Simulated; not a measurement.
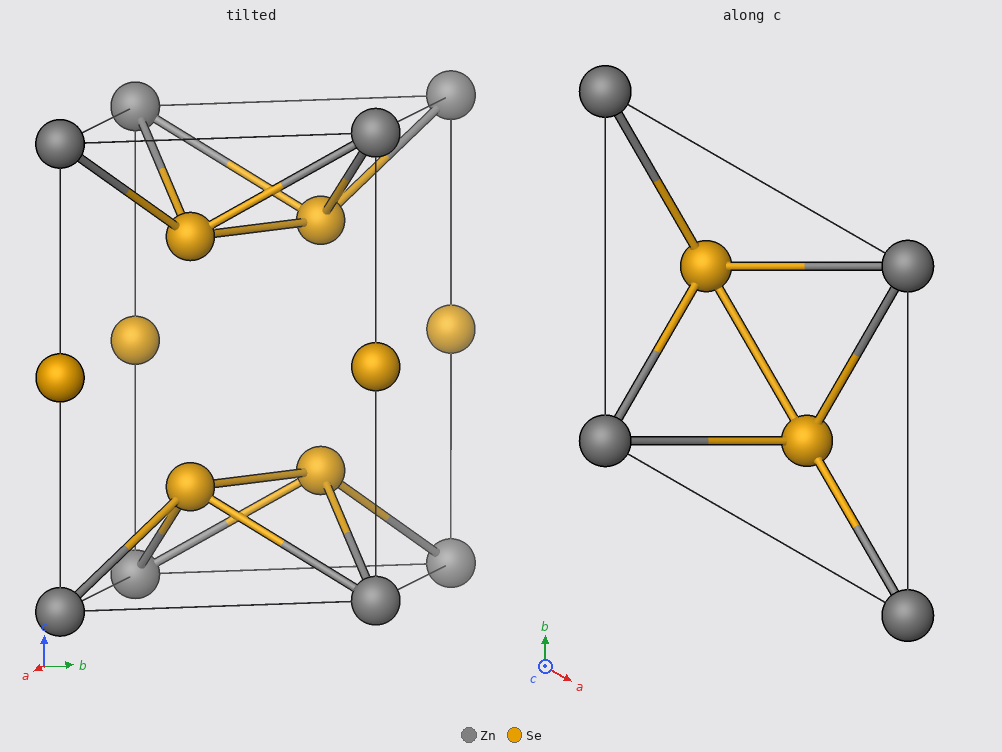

This ball-and-stick model is shown slightly off an axis and along the c axis. The frame is the conventional unit cell; atoms at its boundary are shown with their periodic copies. Cell: a = 4.69 Å, b = 4.69 Å, c = 6.69 Å, α = 90.00°, β = 90.00°, γ = 120.00°.

The cell started as a random cell made by a generator, so it need not be a real form of the compound. Earlier steps of the study may have refined or changed the cell and positions. It was the input of a calculation with the program.

**What structure is drawn here?**

The material is ZnSe₅. The structure has P6/mmm (No. 191) symmetry and a primitive hexagonal lattice. It has 6 atoms to the cell (1 Zn, 5 Se). Coordination numbers (contacts within bonding distance): Zn 12 and Se 0 to 6 (mean 4.8).

Run with DFT PBE, scalar-relativistic, plane waves, PAW and these settings: a 420 eV plane-wave basis, 12×12×6 k-mesh, Gaussian smearing of 0.1 eV, no spin polarisation.

**Metal or not?**

No gap: in this calculation bands cross the Fermi level.

**List the Bader charges.**

Zn +0.50 e; Se -0.23 to -0.07 e.

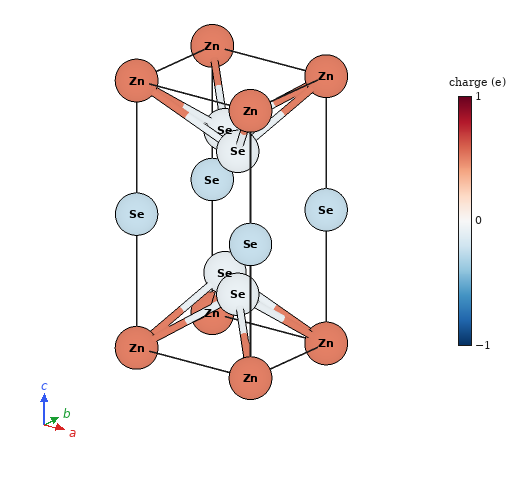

The atoms coloured by those charges. The run's cell of 6 atoms is drawn.

**Is the structure relaxed at this level of theory?**

Yes. All forces vanish to within 0.01 eV/Å. The pressure is 0.0 GPa, close to zero.

A run of the PBE single point behind this (6 atoms in its input) took 2.4 min (wall time) on one thread of Arm Neoverse V1, with a peak memory of 0.87 GiB. Command: `dft run input.yaml --threads 1 --pin off --max-ram 2560MiB --backend cpu --events-out ev --progress --plain --runs-dir out`. The host was shared, and the program was a development build.
